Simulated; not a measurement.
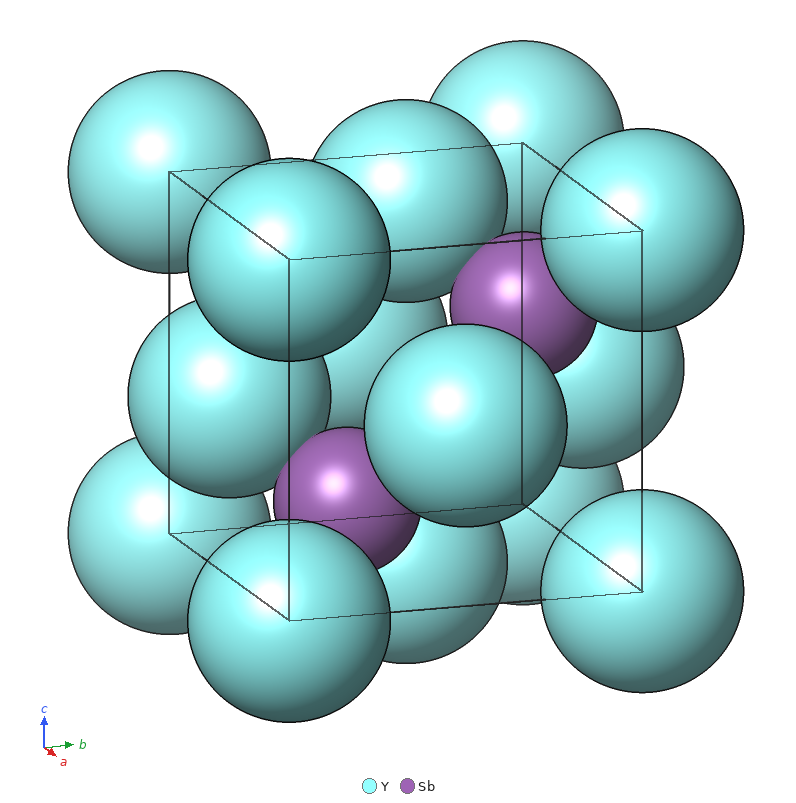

A space-filling rendering, viewed slightly off an axis. Thin lines show the conventional unit cell, with boundary atoms drawn in all their periodic places.

YSb, zinc blende (sphalerite type), space group F-43m (No. 216), a = 6.937 Å, b = 6.937 Å, c = 6.937 Å, α = 90.00°, β = 90.00°, γ = 90.00°. The cell started as a structure type filled with these elements by a generator (whether the compound takes this form wasn't checked). Earlier steps of the study, as a rule a relaxation of our own, may have changed the cell and positions, so they can lie some per cent off the listed ones. It went into a calculation with the program.

This one geometry was computed with an electronic-structure code (DFT, plane waves, PAW) at six levels of theory: PBE, HSE06, LC-wPBE, PBE with spin-orbit coupling, Hartree-Fock and LDA. It was relaxed beforehand with r2SCAN.

Question: Which level gives the highest pressure at this volume, and what does that say about its equilibrium volume?

Answer: Highest: Hartree-Fock (4.4 GPa), which points to the largest equilibrium volume. Lowest, with the smallest volume: LDA (-2.4 GPa). Levels within 0.5 GPa of each other can't be told apart.

Question: How does the band gap change with the level of theory?

Answer: PBE with spin-orbit coupling: a gap of 1.32 eV, direct; LDA: a gap of 1.38 eV, direct; PBE: a gap of 1.46 eV, direct; HSE06: a gap of 2.10 eV, direct; LC-wPBE: a gap of 6.44 eV, direct; Hartree-Fock: a gap of 7.16 eV, indirect.

Question: Collect the results in a table.

Answer:
| level | cutoff (eV) | k-mesh of the run's cell | gap (eV) | pressure (GPa) |
| --- | --- | --- | --- | --- |
| PBE | 420 | 6×6×6 | 1.46 | 0.2 |
| HSE06 | 420 | 4×4×4 | 2.10 | 0.0 |
| LC-wPBE | 420 | 4×4×4 | 6.44 | -0.5 |
| PBE with spin-orbit coupling | 420 | 6×6×6 | 1.32 | 0.2 |
| Hartree-Fock | 420 | 4×4×4 | 7.16 | 4.4 |
| LDA | 420 | 6×6×6 | 1.38 | -2.4 |

Gaps are taken on the k-mesh, the band path or extra points of each run.

Timing: 6 timed runs behind this (inputs of 2 atoms) needed 1.8 to 50 s of wall time each (median 16 s), on 2 threads of Arm Neoverse V1. For example: LDA single point, 1.8 s; PBE band structure, 3.4 s; LC-wPBE single point, 25 s; HSE06 single point, 43 s. Launch command: `dft run input.yaml --threads 2 --pin off --max-ram 2211MiB --backend cpu --events-out ev --progress --plain --runs-dir out`. This isn't a like-for-like benchmark. The hosts were shared, so the times are rough. The program was a development build.
